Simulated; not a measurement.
## Li2ZnSb: a changed input and its effect

System: Li2ZnSb (P1, 4 atoms in the cell).
Method of run A: DFT, PBE, plane waves, PAW, no spin polarisation.

The structure is a generated one, with these elements put on the sites of a known structure type; it need not be a known phase. Text and figures count atoms from 1; the logs count them from 0 in places.

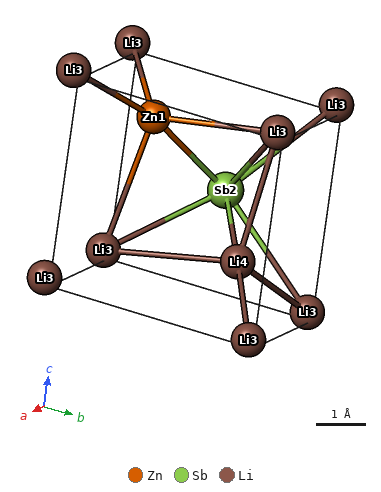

The input geometry (ball-and-stick view of the cell of the calculation, set on other vectors, seen slightly off an axis; atoms are numbered from 1 in the order of the input).

The input, run A:
```yaml
crystal:
  lattice:
    - [-0.05803351, 3.2376346, 3.24367431]
    - [3.08738048, -0.07623229, 3.2618731]
    - [3.07955868, 3.24801158, -0.06841049]
  atoms:
    - { symbol: Zn, position: [0.839045, 0.734612, 0.720263] }
    - { symbol: Sb, position: [0.502291, 0.469719, 0.587041] }
    - { symbol: Li, position: [0.037322, 0.023816, 0.978055] }
    - { symbol: Li, position: [0.287523, 0.24369, 0.271775] }
kpoints:
  mp_grid: { grid: [5, 5, 5], shift: [0.0, 0.5, 0.0] }
magnetization:
  spin_polarized: false
scf:
  occupations: { method: fermi_dirac, width: 0.0355 }
  convergence: { dr2_threshold: 1.0e-08 }
hamiltonian:
  pseudopotentials: { kind: paw }
  xc: pbe
basis:
  ecutwfc: 420
output:
  forces: true
  stress: true
  eigenvalues: true
```

Launched with:
```bash
dft run input.yaml --threads 1 --pin off --max-ram 2560MiB --backend cpu --events-out ev --progress --plain --runs-dir out
```

Hardware: 1 thread of Arm Neoverse V2, 24 GiB of memory available, shared host.

Output, shortened to warnings, some set-up lines, iterations and results (run A):
```
Warning: output.stress: scf.convergence.dr2_threshold = 1e-8 eV is looser than the 4e-10 eV advised for a printed stress (1e-10 eV for each atom of the cell: 4). What an SCF threshold leaves in a stress goes as its square root, and in the free energy as the threshold itself, and one threshold admits the most on a small cell: of the crystals measured, under no hybrid functional and no lock of the …
Basis set: ecut = 420 eV, 1321 PW (Γ), exchange–correlation on 64×64×60 points (8 copies of the dense FFT grid, shifted against one another)
Symmetry: 1 space group operations
k-points: 63 of 125 (time reversal used)
Initial density: superposition of atomic densities (neutral atoms: chi_scale 0, normalization atom), corrected by the library's trained network
[...]
SCF iter   1: F=—  HF=-10213.481476 eV  |F-HF|=—  |Δ(HF+E_count)|=         —  Δρ=3.44e-3  dr2=1.73e-2  ethr=1.77e-3  ⟨swp⟩=6.3  Hψ=6776  notcnv=0
SCF iter   2: F=—  HF=-10213.477832 eV  |F-HF|=—  |Δ(HF+E_count)|=   3.64e-3  Δρ=2.31e-3  dr2=8.39e-3  ethr=5.23e-5  ⟨swp⟩=1.4  Hψ=1922  notcnv=0
SCF iter   3: F=—  HF=-10213.475916 eV  |F-HF|=—  |Δ(HF+E_count)|=   1.92e-3  Δρ=1.26e-3  dr2=9.23e-4  ethr=2.54e-5  ⟨swp⟩=2.1  Hψ=2198  notcnv=0
SCF iter   4: F=—  HF=-10213.475452 eV  |F-HF|=—  |Δ(HF+E_count)|=   4.64e-4  Δρ=5.60e-4  dr2=1.67e-4  ethr=2.80e-6  ⟨swp⟩=2.0  Hψ=1914  notcnv=0
SCF iter   5: F=—  HF=-10213.475406 eV  |F-HF|=—  |Δ(HF+E_count)|=   4.60e-5  Δρ=2.04e-4  dr2=4.32e-5  ethr=5.05e-7  ⟨swp⟩=2.9  Hψ=2555  notcnv=0
SCF iter   6: F=—  HF=-10213.475398 eV  |F-HF|=—  |Δ(HF+E_count)|=   8.37e-6  Δρ=8.91e-5  dr2=8.73e-6  ethr=1.31e-7  ⟨swp⟩=2.0  Hψ=1926  notcnv=0
SCF iter   7: F=—  HF=-10213.475398 eV  |F-HF|=—  |Δ(HF+E_count)|=   1.22e-7  Δρ=3.34e-5  dr2=7.33e-7  ethr=2.65e-8  ⟨swp⟩=2.9  Hψ=2126  notcnv=0
SCF iter   8: F=—  HF=-10213.475398 eV  |F-HF|=—  |Δ(HF+E_count)|=   1.35e-7  Δρ=6.83e-6  dr2=3.86e-8  ethr=2.22e-9  ⟨swp⟩=2.1  Hψ=2218  notcnv=0
SCF iter   9: F=-10213.475398 eV  HF=-10213.475398 eV  |F-HF|=1.85e-9  |Δ(HF+E_count)|=   6.86e-9  Δρ=2.00e-6  dr2=4.19e-9  ethr=3.03e-11  ⟨swp⟩=4.9  Hψ=4709  notcnv=0
SCF 1 converged in 9 iterations: F = -10213.475398 eV  dr2 = 4.19e-9
SCF converged after 9 iterations
Free energy (F): -10213.475398 eV
Harris-Foulkes:  -10213.475398 eV  (|F-HF|=1.85e-9)
Internal energy: -10213.466950 eV  (E = F + TS)
E sigma→0 (E₀):  -10213.471174 eV
Entropy (-TS):   -0.008448 eV (-2.112 meV/atom)
Fermi energy:    9.058965 eV
--- Per-component energies (eV) ---
  E_band       = -313.148333
  E_kinetic    = 386.419334
  E_local      = -3734.947700  (includes V_loc(G=0)·N_el)
  E_nonlocal   = 907.390174
  E_hartree    = 1610.026643
  E_xc         = -299.559274
  E_vxc        = -179.164758  (∫ρ·V_xc dr)
  E_paw        = -6442.973630  (= ΣΔE_a)
  E_vpaw       = -912.897536  (= ΣTr[D̂ρ^β])
  E_aug_tail   = -0.000356  (compensation charges beyond the density's cutoff)
  E_ewald      = -2639.822140
  E_smearing   = -0.008448  (= −TS)
  E_closure    = -0.000000  (closes the sum)
  Σ components = -10213.475398   (vs F -10213.475398, Δ=0.00e0)
--- Forces (eV/Å), atoms counted from 1 ---
  atom   1  Zn     0.64445299    -0.43010663    -0.43306509
  atom   2  Sb    -0.86545478     0.06658065     0.81230325
  atom   3  Li     0.06055396     0.23106259    -0.11186333
  atom   4  Li     0.16045600     0.13245194    -0.26738712
  max |Σ_I F_I| component: 1.23e-5 eV/Å
--- Stress (GPa, compression-positive) ---
        5.611726      -2.058717      -4.600233
       -2.058717      10.836680       2.489682
       -4.600232       2.489682       7.936612
  P = ⅓ Tr σ = 8.1283 GPa (81.283 kbar)
```

For run B the input was changed thus:
```diff
-  occupations: { method: fermi_dirac, width: 0.0355 }
-  convergence: { dr2_threshold: 1.0e-08 }
+  occupations: { method: methfessel_paxton, width: 0.001 }
-  ecutwfc: 420
+  ecutwfc: "300 eV"
```

How does run B compare with run A?

The energy of run B (smearing taken to zero) is 55.4 meV per atom higher, the joint effect of these numerical settings. The SCF takes 7 iterations against 9. The plane waves at Γ go from 1321 to 805. On the same kind of shared host run B took about 0.55 times as long.

Output, shortened to warnings, some set-up lines, iterations and results (run B):
```
Warning: basis.ecutwfc = 300 eV is below the records' recommended 420 eV, and the density's cutoff is lower with it unless basis.ecutrho_ratio is high enough to keep the records' density cutoff: compare with a run at a higher cutoff
Basis set: ecut = 300 eV, 805 PW (Γ), exchange–correlation on 54×54×54 points (8 copies of the dense FFT grid, shifted against one another)
Symmetry: 1 space group operations
k-points: 63 of 125 (time reversal used)
Initial density: superposition of atomic densities (neutral atoms: chi_scale 0, normalization atom), corrected by the library's trained network
[...]
SCF iter   1: F=—  HF=-10213.261545 eV  |F-HF|=—  |Δ(HF+E_count)|=         —  Δρ=4.02e-3  dr2=1.91e-2  ethr=1.77e-3  ⟨swp⟩=6.7  Hψ=6748  notcnv=0
SCF iter   2: F=—  HF=-10213.251628 eV  |F-HF|=—  |Δ(HF+E_count)|=   9.92e-3  S|Δr|=    0.00e0  Δρ=5.46e-3  dr2=1.16e-2  ethr=5.79e-5  ⟨swp⟩=2.3  Hψ=2694  notcnv=0  defer=31
SCF iter   3: F=—  HF=-10213.249834 eV  |F-HF|=—  |Δ(HF+E_count)|=   1.79e-3  S|Δr|=    0.00e0  Δρ=9.12e-4  dr2=6.52e-4  ethr=3.52e-5  ⟨swp⟩=2.0  Hψ=2080  notcnv=0  defer=31
SCF iter   4: F=—  HF=-10213.249553 eV  |F-HF|=—  |Δ(HF+E_count)|=   2.81e-4  S|Δr|=    0.00e0  Δρ=5.91e-4  dr2=2.71e-4  ethr=1.98e-6  ⟨swp⟩=2.0  Hψ=2363  notcnv=0  defer=32
SCF iter   5: F=—  HF=-10213.249496 eV  |F-HF|=—  |Δ(HF+E_count)|=   5.65e-5  S|Δr|=    0.00e0  Δρ=1.39e-4  dr2=1.08e-5  ethr=8.20e-7  ⟨swp⟩=2.8  Hψ=2535  notcnv=0  defer=32
SCF iter   6: F=—  HF=-10213.249510 eV  |F-HF|=—  |Δ(HF+E_count)|=   1.33e-5  S|Δr|=    0.00e0  Δρ=2.65e-5  dr2=2.69e-7  ethr=3.26e-8  ⟨swp⟩=2.0  Hψ=1775  notcnv=0  defer=32
SCF iter   7: F=-10213.249510 eV  HF=-10213.249510 eV  |F-HF|=2.79e-9  |Δ(HF+E_count)|=   1.28e-7  S|Δr|=    0.00e0  Δρ=3.32e-6  dr2=7.30e-9  ethr=3.03e-10  ⟨swp⟩=6.4  …
SCF 1 converged in 7 iterations: F = -10213.249510 eV  dr2 = 7.30e-9
SCF converged after 7 iterations
Stability not checked: this state was not tested for a lower state beside it, because cold or Methfessel-Paxton smearing, or corrected tetrahedra, fill the levels in a way that the test cannot read (fill_not_monotonic; see scf.lower_state_search)
Free energy (F): -10213.249510 eV
Harris-Foulkes:  -10213.249510 eV  (|F-HF|=2.79e-9)
Internal energy: -10213.249507 eV  (E = F + TS)
E sigma→0 (E₀):  -10213.249509 eV
Entropy (-TS):   -0.000003 eV (-0.001 meV/atom)
Fermi energy:    9.064371 eV
--- Per-component energies (eV) ---
  E_band       = -315.178832
  E_kinetic    = 387.182065
  E_local      = -3737.164169  (includes V_loc(G=0)·N_el)
  E_nonlocal   = 910.561626
  E_hartree    = 1611.666345
  E_xc         = -299.508677
  E_vxc        = -179.093048  (∫ρ·V_xc dr)
  E_paw        = -6446.166205  (= ΣΔE_a)
  E_vpaw       = -920.002544  (= ΣTr[D̂ρ^β])
  E_aug_tail   = 0.001648  (compensation charges beyond the density's cutoff)
  E_ewald      = -2639.822140
  E_smearing   = -0.000003  (= −TS)
  E_closure    = -0.000000  (closes the sum)
  Σ components = -10213.249510   (vs F -10213.249510, Δ=0.00e0)
--- Forces (eV/Å), atoms counted from 1 ---
  atom   1  Zn     0.65652951    -0.41602737    -0.41342495
  atom   2  Sb    -0.87753803     0.04986807     0.78948695
  atom   3  Li     0.06290811     0.23286202    -0.10770127
  atom   4  Li     0.15814053     0.13326853    -0.26835086
  max |Σ_I F_I| component: 4.01e-5 eV/Å
--- Stress (GPa, compression-positive) ---
        5.664297      -2.300514      -4.578292
       -2.300514      11.043555       2.414815
       -4.578292       2.414815       8.017614
  P = ⅓ Tr σ = 8.2418 GPa (82.418 kbar)
```

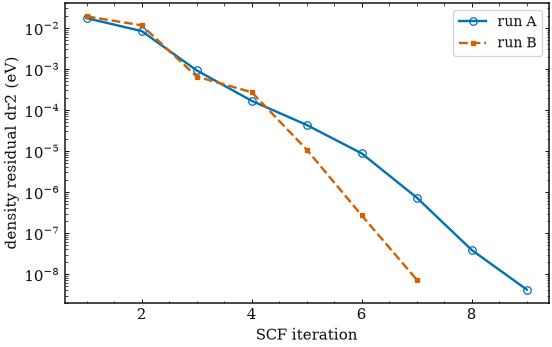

Convergence of the two runs: density residual dr2 against the SCF iteration. Run A takes 9 iterations in all, and run B takes 7.

The two runs side by side:

```csv
quantity,run A,run B
outcome,converged,converged
free energy per atom (eV),−2553.3688,−2553.3124
"energy per atom, smearing taken to zero (eV)",−2553.3678,−2553.3124
pressure (GPa),8.13,8.24
largest force (eV/Å),1.189,1.181
SCF iterations,9,7
irreducible k-points,63,63
plane waves at Γ,1321,805
wall time (shared host),9.6 s,5.3 s
```

For run A: Warnings: the SCF threshold is looser than advised for the printed stress. For run B: These settings are looser than, or depart from, a standard set-up, so the numbers are not reference values for this system. Warnings: the cutoff is below the recommended one.
